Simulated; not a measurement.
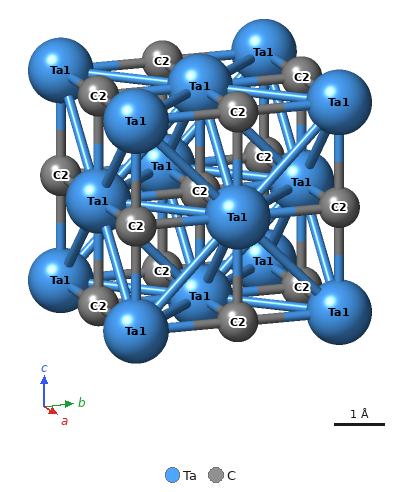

*The input geometry (ball-and-stick view of the cell 4 times as large as that of the calculation, set on its symmetry axes, seen slightly off an axis; atoms are numbered from 1 in the order of the input).*

Near neighbours in the crystal (not all of them lie inside the picture): Ta has 6 C at 2.18 Å and 12 Ta at 3.09 Å; C has 6 Ta at 2.18 Å.

TaC: geometry relaxation (part 1 of 2)

System: TaC (Fm-3m, 2 atoms in the cell).
Method: DFT, PBE, PAW with the program's default frozen-core files, scalar-relativistic, no spin polarisation.

The structure was built on a prototype by a generator; it need not be a known phase. Its volume is 0.93 times that of the source entry. It belongs to a series of runs on one base structure; here: rocksalt relaxed under pressure, PAW files. Figures and captions count atoms from 1; the log counts them from 0 in places.

**The program's output**
```
Engine: dft, x86_64-unknown-linux-gnu
Pseudopotentials: kind: paw
Pseudopotential: Ta, paw, valence charge 13, recommended cutoff 420 eV (normal), Ta.paw
Pseudopotential: C, paw, valence charge 4, recommended cutoff 420 eV (normal), C.paw
Functional definition: PBE
  parameter kappa = 0.804
  parameter beta = 0.06672455060314922
  exchange = pbe_x(kappa = kappa, mu = beta*pi^2/3)
  correlation = pbe_c(beta = beta)
Crystal: 2 atoms, lattice volume = 20.841 Å³
Basis set: ecut = 420 eV, 411 PW (Γ), exchange–correlation on 48×48×48 points (8 copies of the dense FFT grid, shifted against one another)
Bands: 13, of which v1, the nominal top of the filled ones, is band 9 counted from 1 (8 counted from 0)
Symmetry: 48 space group operations
Space group: Fm-3m (ITA 225), of the structure as read, at distance tolerance 2.8e-5 Å
k-points: 145 of 4096
Non-local potential: Ta, projectors of the file, l = 0: 3, l = 1: 2, l = 2: 2, l = 3: 1
Non-local potential: C, projectors of the file, l = 0: 2, l = 1: 2, l = 2: 1
PAW form: soft (Blöchl's): semilocal exchange-correlation on the pseudo side does not see the compensation charge
PAW one-centre angular grid: Ta, 590 points (default); XC on 64 Gauss nodes
PAW one-centre angular grid: C, 110 points (default); XC on 64 Gauss nodes
Initial density: superposition of atomic densities (neutral atoms: chi_scale 0, normalization atom), corrected by the library's trained network
Initial wavefunctions: pseudopotential atomic-orbital guess
Functional: x = pbe(κ = 0.804, μ = 0.2195149727645171), c = pbe(β = 0.06672455060314922)
SCF iter   1: F=—  HF=-10184.265412 eV  |F-HF|=—  |Δ(HF+E_count)|=         —  Δρ=1.79e-3  dr2=2.35e-4  ethr=1.77e-3  ⟨swp⟩=5.9  Hψ=10170  notcnv=0
preconditioner: auto → none  [metal: Δε(μ)=0.054 eV  Ē_g=10.885 eV  σ=0.050 eV  W_gap=0.26  n_scr=8 (ndim 8)  ℏωp=24.4 eV  f_vac=0.000  D(μ)=0.32/eV (n_scr^D=0)  sad-step TF]
SCF iter   2: F=—  HF=-10184.265460 eV  |F-HF|=—  |Δ(HF+E_count)|=   4.86e-5  Δρ=1.13e-3  dr2=1.13e-4  ethr=1.38e-6  ⟨swp⟩=2.2  Hψ=3910  notcnv=0
SCF iter   3: F=—  HF=-10184.265565 eV  |F-HF|=—  |Δ(HF+E_count)|=   1.04e-4  Δρ=3.33e-4  dr2=1.24e-5  ethr=6.66e-7  ⟨swp⟩=2.0  Hψ=2539  notcnv=0
SCF iter   4: F=—  HF=-10184.265559 eV  |F-HF|=—  |Δ(HF+E_count)|=   5.69e-6  Δρ=1.20e-4  dr2=1.20e-6  ethr=7.27e-8  ⟨swp⟩=2.7  Hψ=3260  notcnv=0
iter 5 did not close the SCF: its close was put off for the readings that it lacked (scf_convergence_deferred on its scf_iter line)
SCF iter   5: F=-10184.265559 eV  HF=-10184.265559 eV  |F-HF|=4.55e-9  |Δ(HF+E_count)|=   1.44e-7  Δρ=7.50e-6  dr2=4.62e-9  ethr=7.06e-9  ⟨swp⟩=2.3  Hψ=3035  notcnv=0
SCF iter   6: F=-10184.265559 eV  HF=-10184.265559 eV  |F-HF|=6.66e-10  |Δ(HF+E_count)|=   6.34e-9  Δρ=3.36e-6  dr2=1.01e-9  ethr=2.72e-11  ⟨swp⟩=5.8  Hψ=9731  notcnv=0
SCF 1 converged in 6 iterations: F = -10184.265559 eV  dr2 = 1.01e-9
  greatest PAW one-centre occupation: 1.000 electrons in one spin orbital (limit 2), on the Ta atom at site 0 (counted from 0), in its partial waves of l = 0
relax step   1: F+E_penalty+E_count = -10184.26555884 eV  Δ(F+E_penalty+E_count) = +0.000e0 eV  max|allowed force component| = 2.538e-29 eV/Å  Δτ_max = 0.0000 Å  P = +27.408 GPa  Ω = 20.841 Å³  (6 SCF iters, dr2 threshold 1.00e-7 eV, accepted)
Crystal: 2 atoms, lattice volume = 20.874 Å³
Initial density: handed on by an earlier stage of this run
Initial wavefunctions: those handed on with the density
iter 1 solved again at ethr=1.54e-7 eV; its pass at ethr=3.10e-3 eV (dr2=2.62e-5 eV) is discarded
SCF iter   1: F=—  HF=-10184.270998 eV  |F-HF|=—  |Δ(HF+E_count)|=         —  Δρ=3.30e-4  dr2=2.61e-5  ethr=1.54e-7  ⟨swp⟩=2.1  Hψ=11727  notcnv=0
preconditioner: auto → none  [metal: Δε(μ)=0.053 eV  Ē_g=10.867 eV  σ=0.050 eV  W_gap=0.26  n_scr=8 (ndim 8)  ℏωp=24.4 eV  f_vac=0.000  D(μ)=0.32/eV (n_scr^D=0)]
SCF iter   2: F=—  HF=-10184.270992 eV  |F-HF|=—  |Δ(HF+E_count)|=   5.55e-6  Δρ=1.07e-4  dr2=2.94e-6  ethr=1.54e-7  ⟨swp⟩=2.1  Hψ=2239  notcnv=0
iter 3 did not close the SCF: its close was put off for the readings that it lacked (scf_convergence_deferred on its scf_iter line)
SCF iter   3: F=-10184.270991 eV  HF=-10184.270991 eV  |F-HF|=2.35e-8  |Δ(HF+E_count)|=   7.59e-7  Δρ=1.72e-5  dr2=5.33e-8  ethr=1.73e-8  ⟨swp⟩=2.0  Hψ=2208  notcnv=0
iter 4 did not close the SCF: its close was put off for the readings that it lacked (scf_convergence_deferred on its scf_iter line)
SCF iter   4: F=-10184.270991 eV  HF=-10184.270991 eV  |F-HF|=4.38e-10  |Δ(HF+E_count)|=   5.84e-9  Δρ=2.88e-6  dr2=1.29e-9  ethr=3.14e-10  ⟨swp⟩=2.1  Hψ=2411  notcnv=0
iter 5 did not close the SCF: its close was put off for the readings that it lacked (scf_convergence_deferred on its scf_iter line)
SCF iter   5: F=-10184.270991 eV  HF=-10184.270991 eV  |F-HF|=3.27e-11  |Δ(HF+E_count)|=  2.44e-10  Δρ=5.30e-7  dr2=5.60e-11  ethr=7.57e-12  ⟨swp⟩=2.1  Hψ=3001  notcnv=0
SCF iter   6: F=-10184.270991 eV  HF=-10184.270991 eV  |F-HF|=0.00e0  |Δ(HF+E_count)|=  1.82e-12  Δρ=1.16e-7  dr2=2.46e-12  ethr=1.00e-12  ⟨swp⟩=4.4  Hψ=7918  notcnv=0
SCF 2 converged in 6 iterations: F = -10184.270991 eV  dr2 = 2.46e-12
relax step   2: F+E_penalty+E_count = -10184.27099145 eV  Δ(F+E_penalty+E_count) = -5.433e-3 eV  max|allowed force component| = 3.484e-30 eV/Å  Δτ_max = 0.0000 Å  P = +26.727 GPa  Ω = 20.874 Å³  energy of the carried Pulay correction = -6.950e-5 eV  (6 SCF iters, dr2 threshold 2.00e-7 eV, accepted)
Crystal: 2 atoms, lattice volume = 20.861 Å³
iter 1 solved again at ethr=2.48e-8 eV; its pass at ethr=3.10e-3 eV (dr2=4.22e-6 eV) is discarded
SCF iter   1: F=—  HF=-10184.268831 eV  |F-HF|=—  |Δ(HF+E_count)|=         —  Δρ=1.33e-4  dr2=4.20e-6  ethr=2.48e-8  ⟨swp⟩=2.1  Hψ=11731  notcnv=0
preconditioner: auto → none  [metal: Δε(μ)=0.053 eV  Ē_g=10.875 eV  σ=0.050 eV  W_gap=0.26  n_scr=8 (ndim 8)  ℏωp=24.4 eV  f_vac=0.000  D(μ)=0.32/eV (n_scr^D=0)]
SCF iter   2: F=—  HF=-10184.268830 eV  |F-HF|=—  |Δ(HF+E_count)|=   6.25e-7  Δρ=4.31e-5  dr2=4.75e-7  ethr=2.47e-8  ⟨swp⟩=2.1  Hψ=2238  notcnv=0
iter 3 did not close the SCF: its close was put off for the readings that it lacked (scf_convergence_deferred on its scf_iter line)
SCF iter   3: F=-10184.268830 eV  HF=-10184.268830 eV  |F-HF|=3.72e-9  |Δ(HF+E_count)|=   1.23e-7  Δρ=6.86e-6  dr2=8.47e-9  ethr=2.80e-9  ⟨swp⟩=2.0  Hψ=2208  notcnv=0
iter 4 did not close the SCF: its close was put off for the readings that it lacked (scf_convergence_deferred on its scf_iter line)
SCF iter   4: F=-10184.268830 eV  HF=-10184.268830 eV  |F-HF|=6.73e-11  |Δ(HF+E_count)|=  9.31e-10  Δρ=1.15e-6  dr2=2.04e-10  ethr=4.98e-11  ⟨swp⟩=2.1  Hψ=2400  notcnv=0
iter 5 did not close the SCF: its close was put off for the readings that it lacked (scf_convergence_deferred on its scf_iter line)
SCF iter   5: F=-10184.268830 eV  HF=-10184.268830 eV  |F-HF|=5.46e-12  |Δ(HF+E_count)|=  3.27e-11  Δρ=2.07e-7  dr2=8.34e-12  ethr=1.20e-12  ⟨swp⟩=2.1  Hψ=3012  notcnv=0
SCF iter   6: F=-10184.268830 eV  HF=-10184.268830 eV  |F-HF|=3.64e-12  |Δ(HF+E_count)|=  5.46e-12  Δρ=4.53e-8  dr2=3.75e-13  ethr=1.00e-12  ⟨swp⟩=4.1  Hψ=7508  notcnv=0
SCF 3 converged in 6 iterations: F = -10184.268830 eV  dr2 = 3.75e-13
relax step   3: F+E_penalty+E_count = -10184.26883037 eV  Δ(F+E_penalty+E_count) = +2.161e-3 eV  max|allowed force component| = 1.446e-29 eV/Å  Δτ_max = 0.0000 Å  P = +27.000 GPa  Ω = 20.861 Å³  energy of the carried Pulay correction = -4.165e-5 eV  (6 SCF iters, dr2 threshold 1.86e-7 eV, accepted)
Initial wavefunctions: pseudopotential atomic-orbital guess (no wavefunctions were taken with the density)
iter 1 solved again at ethr=6.73e-8 eV; its pass at ethr=3.10e-3 eV (dr2=1.14e-5 eV) is discarded
SCF iter   1: F=—  HF=-10184.268869 eV  |F-HF|=—  |Δ(HF+E_count)|=         —  Δρ=3.84e-6  dr2=4.41e-10  ethr=6.73e-8  ⟨swp⟩=3.2  Hψ=15150  notcnv=0
eigensolver tolerance schedule: the retry pair's looser diagonalisation over-reported the residual by 25957.44 of it (diagonalisation noise at 1.29 of the residual, at the tolerance the schedule requests for it); recorded, not acted on — ethr = c·dr2/N_el stays at c = 1.0e-1
preconditioner: auto → none  [metal: Δε(μ)=0.053 eV  Ē_g=10.874 eV  σ=0.050 eV  W_gap=0.26  n_scr=8 (ndim 8)  ℏωp=24.4 eV  f_vac=0.000  D(μ)=0.32/eV (n_scr^D=0)]
SCF iter   2: F=—  HF=-10184.268868 eV  |F-HF|=—  |Δ(HF+E_count)|=   3.32e-7  Δρ=1.93e-6  dr2=1.42e-10  ethr=2.59e-12  ⟨swp⟩=3.1  Hψ=3973  notcnv=0
SCF iter   3: F=—  HF=-10184.268868 eV  |F-HF|=—  |Δ(HF+E_count)|=  2.15e-10  Δρ=3.60e-7  dr2=2.11e-11  ethr=1.00e-12  ⟨swp⟩=2.0  Hψ=2528  notcnv=0
iter 4 did not close the SCF: its close was put off for the readings that it lacked (scf_convergence_deferred on its scf_iter line)
SCF iter   4: F=-10184.268868 eV  HF=-10184.268868 eV  |F-HF|=7.28e-12  |Δ(HF+E_count)|=  5.46e-12  Δρ=1.35e-7  dr2=3.25e-12  ethr=1.00e-12  ⟨swp⟩=1.0  Hψ=1885  notcnv=0
iter 5 did not close the SCF: its close was put off for the readings that it lacked (scf_convergence_deferred on its scf_iter line)
SCF iter   5: F=-10184.268868 eV  HF=-10184.268868 eV  |F-HF|=3.64e-12  |Δ(HF+E_count)|=  5.46e-12  Δρ=1.36e-8  dr2=4.26e-14  ethr=1.00e-12  ⟨swp⟩=1.0  Hψ=1885  notcnv=0
iter 6 did not close the SCF: its close was put off for the readings that it lacked (scf_convergence_deferred on its scf_iter line)
SCF iter   6: F=-10184.268868 eV  HF=-10184.268868 eV  |F-HF|=1.82e-12  |Δ(HF+E_count)|=    0.00e0  Δρ=4.39e-9  dr2=4.68e-15  ethr=1.00e-12  ⟨swp⟩=1.0  Hψ=1885  notcnv=0
iter 7 did not close the SCF: its close was put off for the readings that it lacked (scf_convergence_deferred on its scf_iter line)
SCF iter   7: F=-10184.268868 eV  HF=-10184.268868 eV  |F-HF|=0.00e0  |Δ(HF+E_count)|=  3.64e-12  Δρ=5.26e-10  dr2=2.97e-17  ethr=1.00e-12  ⟨swp⟩=1.0  Hψ=1885  notcnv=0
SCF iter   8: F=-10184.268868 eV  HF=-10184.268868 eV  |F-HF|=5.46e-12  |Δ(HF+E_count)|=  7.28e-12  Δρ=1.14e-10  dr2=1.39e-18  ethr=1.00e-12  ⟨swp⟩=2.0  Hψ=4868  notcnv=0
SCF 4 converged in 8 iterations: F = -10184.268868 eV  dr2 = 1.39e-18
relax step   4: F+E_penalty+E_count = -10184.26886847 eV  Δ(F+E_penalty+E_count) = -3.810e-5 eV  max|allowed force component| = 1.512e-29 eV/Å  Δτ_max = 0.0000 Å  P = +27.002 GPa  Ω = 20.861 Å³  stress off target by 2.45e-3 GPa  SCF on the basis re-selected at this cell (its energy is not comparable with the rows above)  (8 SCF iters)
```

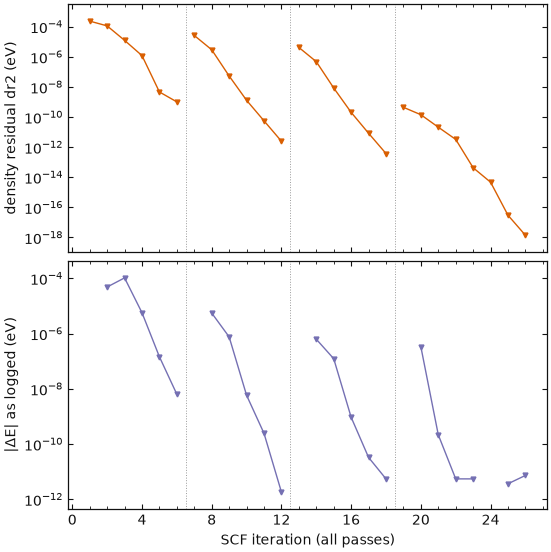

*Convergence of the self-consistent field: density residual dr2 and size of the energy change against the SCF iteration. The dotted lines part the SCF passes of the relaxation: geometry steps, rejected trials and re-solves on a re-selected basis.*

The passes take 6, 6, 6 and 8 iterations.

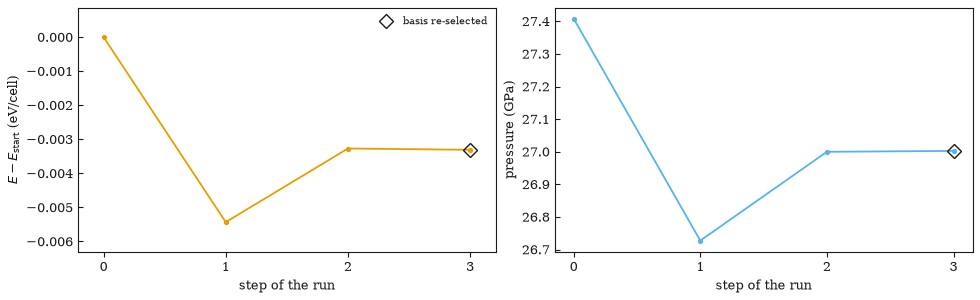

*Progress of the relaxation, step by step (the first geometry is step 0 here and step 1 in the log).*

No atom moves by more than 0.005 Å relative to the cell. Cell: a = b = c 4.368 → 4.370 Å (0.0 %). Volume +0.1 %. The space group stays Fm-3m (No. 225). Over 2 geometry steps the energy falls by 3.3 meV per cell of the calculation. All forces vanish by symmetry, so only the cell relaxes. The pressure goes from 27.41 to 27.00 GPa. A last SCF at the same geometry on a re-selected plane-wave basis shifts the energy by next to nothing (0.0 meV per cell of the calculation).

Time and hardware: the run behind this (2 atoms in its input) took 11 s of wall time on one thread of AMD EPYC 7R43 (Zen 3), with a peak memory of 0.39 GiB. The command was `dft run input.yaml --threads 1 --pin off --max-ram 3584MiB --backend cpu --events-out ev --progress --plain --runs-dir out`. The host was shared with other jobs. The program was a development build.
